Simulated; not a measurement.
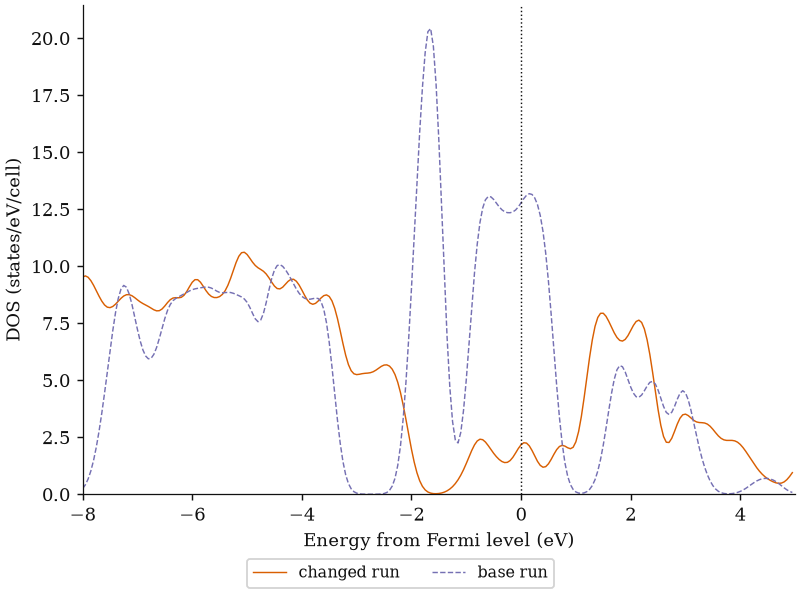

Densities of states of two runs on MnNiO3, space group R3c (No. 161), 10 atoms in the cell, cell charge −2 e, each from its own Fermi level, built from the levels of each run's k mesh with Gaussians 0.4 eV wide, which blur the band edges.

Input of the base run:

```
crystal:
  lattice:
    - [2.55636322, 4.42774969, 0.0]
    - [-2.55636322, 4.42774969, 0.0]
    - [0.0, -2.95183279, 4.57722873]
  atoms:
    - { symbol: Ni, position: [0.2871, 0.2871, 0.8613] }
    - { symbol: Ni, position: [0.7871, 0.7871, 0.3613] }
    - { symbol: Mn, position: [0.0, 0.0, 0.0] }
    - { symbol: Mn, position: [0.5, 0.5, 0.5] }
    - { symbol: O, position: [0.109, 0.3638, 0.1923] }
    - { symbol: O, position: [0.7195, 0.109, 0.1923] }
    - { symbol: O, position: [0.3638, 0.7195, 0.1923] }
    - { symbol: O, position: [0.2195, 0.8638, 0.6923] }
    - { symbol: O, position: [0.8638, 0.609, 0.6923] }
    - { symbol: O, position: [0.609, 0.2195, 0.6923] }
  symmetry: { tolerance: 0.0003 }
kpoints:
  mp_grid: { grid: [4, 4, 4], shift: [0, 0, 0] }
magnetization:
  spin_polarized: false
scf:
  occupations: { method: fermi_dirac, width: 0.0278 }
hamiltonian:
  pseudopotentials: { kind: paw }
  xc: r2scan
total_charge: -2
basis:
  ecutwfc: 500
output:
  forces: true
  stress: true
  eigenvalues: true
```

Run as:
```bash
dft run input.yaml --threads 1 --pin off --max-ram 2560MiB --backend cpu --events-out ev --progress --plain --runs-dir out
```

The second run changes magnetization from { spin_polarized: false } to { spin_polarized: true } (flip starting moments) and hamiltonian.hubbard from the default to { sites: [{ species: Ni, l: d, u_eff: 5.0 }], double_counting: fll }.

**What do the changes do to the electronic structure?**

The base run has no gap on its mesh; the changed run has no gap on its mesh and moments of 12.2 μB in all. Moments form in the changed run, which shifts the two spins' states against each other.

On the base run: The run has no spin polarisation, so a magnetic state may lie lower. The structure was built from a prototype or by substitution, so it need not be a known phase. The atoms aren't at rest in this cell (largest force 1.4 eV/Å), so the relaxed material can differ. The cell carries a charge of -2 e on a uniform background.

Of two timed runs behind this (inputs of 10 atoms), the shorter took 17 s of wall time and the longer 2.1 min, on one thread (processor not recorded). The program was a development build.
